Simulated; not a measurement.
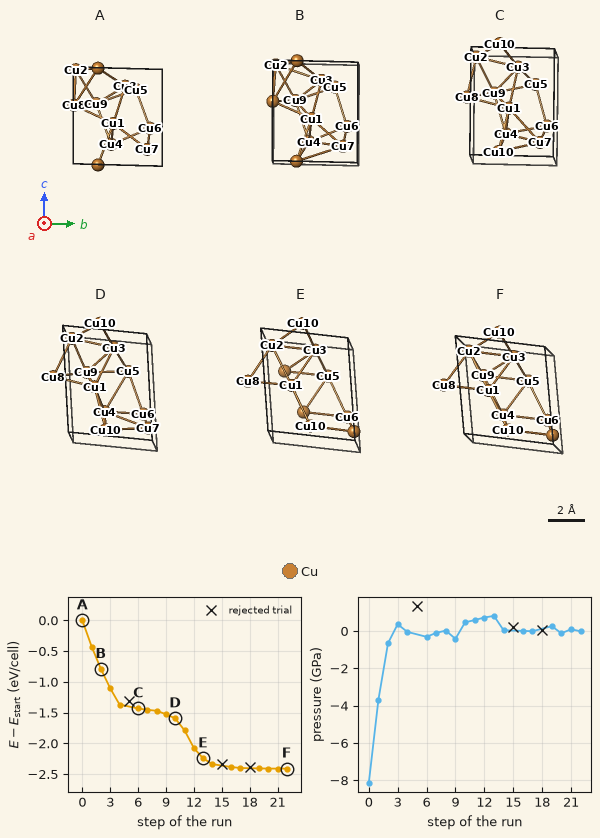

Frames of a relaxation of an amorphous cell of composition Cu (coarse preliminary run), marked on the history of the run. The picture is a ball-and-stick view of the cell of the calculation, seen along the a axis.

Case: atoms packed at random at 1.16 times the crystal's volume.

The calculation used DFT PBE, scalar-relativistic, plane waves, PAW. (plane-wave cutoff 420 eV; k-point mesh 3 × 3 × 3; occupations gaussian; smearing width 0.1 eV; no spin polarisation; cell and atoms relaxed; force threshold 0.04 eV/Å; at most 70 steps)

Q: What happens along the run?

A: The run was cut off at its time limit before the program reported convergence, but its last step already meets the force threshold: the largest component is under 0.0001 eV/Å against 0.04 eV/Å. The pressure is within 0.01 GPa of its target. After 19 accepted moves (22 points after the start) the energy has fallen by 2.409 eV per cell of the calculation. The largest force component goes from 0.17 to under 0.0001 eV/Å. Pressure: −8.16 GPa at the start and −0.01 GPa at the end. The line search rejected the trial steps at points 5, 15, 18 of the run, counted from 0. The largest moves relative to the cell, 1.14 Å, are those of Cu8 and Cu10. Cu8 goes along [0 −2 −1]. Cell: a 4.959 → 4.405 Å (−11.2 %), b 5.076 → 5.177 Å (+2.0 %), c 5.515 → 5.612 Å (+1.7 %), α 91.5° → 102.6°, β 90.8° → 77.1°, γ 91.8° → 105.4°. Volume −14.5 %. Among the contacts that change: Cu8–Cu10 5.039 → 2.561 Å, Cu1–Cu7 2.440 → 4.462 Å, Cu2–Cu9 4.488 → 2.592 Å, Cu8–Cu10 (another image) 2.620 → 4.421 Å. New near contacts form, among them: Cu1–Cu2 (4.17 → 2.56 Å), Cu1–Cu6 (3.84 → 2.56 Å), Cu1–Cu7 (another periodic image) (3.41 → 2.56 Å), Cu1–Cu9 (3.29 → 2.59 Å). Near contacts open, among them: Cu1–Cu7 (2.44 → 4.46 Å), Cu8–Cu10 (2.62 → 4.42 Å). The program noted that the start was displaced slightly to test its symmetry. Cost: 11 min on 2 threads of Intel(R) Xeon(R) Processor @ 2.50GHz (Skylake/Cascade Lake), with other jobs on the host, peak memory 0.67 GiB. From step 0 to 2: Cu atoms move most (0.08 Å), volume −8.1 %, energy −0.790 eV per cell of the calculation. From step 2 to 6: Cu atoms move most (0.40 Å), volume −2.5 %, energy −0.640 eV per cell of the calculation. From step 6 to 10: Cu atoms move most (0.60 Å), volume −2.1 %, energy −0.163 eV per cell of the calculation. From step 10 to 13: Cu atoms move most (0.42 Å), volume −2.6 %, energy −0.650 eV per cell of the calculation. From step 13 to 22: Cu atoms move most (0.03 Å), volume +0.1 %, energy −0.165 eV per cell of the calculation.

| step | E − E(0), meV/atom | largest force component, eV/Å | pressure, GPa | volume, Å³/atom | note |
| --- | --- | --- | --- | --- | --- |
| 0 | 0.00 | 0.1749 | -8.16 | 13.868 |  |
| 1 | -42.40 | 0.1863 | -3.69 | 13.153 |  |
| 2 | -79.04 | 0.2045 | -0.65 | 12.738 |  |
| 3 | -110.33 | 0.2302 | 0.37 | 12.531 |  |
| 4 | -136.65 | 0.1117 | -0.04 | 12.465 |  |
| 5 | -130.45 | 0.4147 | 1.37 | 12.235 | rejected |
| 6 | -143.04 | 0.0379 | -0.30 | 12.421 |  |
| 7 | -145.29 | 0.0470 | -0.09 | 12.378 |  |
| 8 | -146.83 | 0.1564 | 0.03 | 12.290 |  |
| 9 | -152.46 | 0.2038 | -0.41 | 12.257 |  |
| 10 | -159.32 | 0.1857 | 0.47 | 12.154 |  |
| 11 | -178.76 | 0.4240 | 0.59 | 12.073 |  |
| 12 | -207.32 | 0.2980 | 0.73 | 11.894 |  |
| 13 | -224.34 | 0.2348 | 0.82 | 11.837 |  |
| 14 | -233.60 | 0.0125 | 0.05 | 11.890 |  |
| 15 | -233.05 | 0.2197 | 0.23 | 11.862 | rejected |
| 16 | -238.21 | 0.0038 | 0.01 | 11.893 |  |
| 17 | -239.88 | 0.0321 | -0.01 | 11.870 |  |
| 18 | -239.02 | 0.0028 | 0.05 | 11.867 | rejected |
| 19 | -240.54 | 0.0600 | 0.27 | 11.837 |  |
| 20 | -240.77 | 0.0077 | -0.11 | 11.859 |  |
| 21 | -240.86 | 0.0006 | 0.10 | 11.849 |  |
| 22 | -240.87 | 0.0001 | -0.01 | 11.854 |  |

Limits of the set-up: the k-point mesh may be coarse for a cell with partly filled bands; the periodic images lie only 5.0 Å apart, so the values are limited by the cell's size.
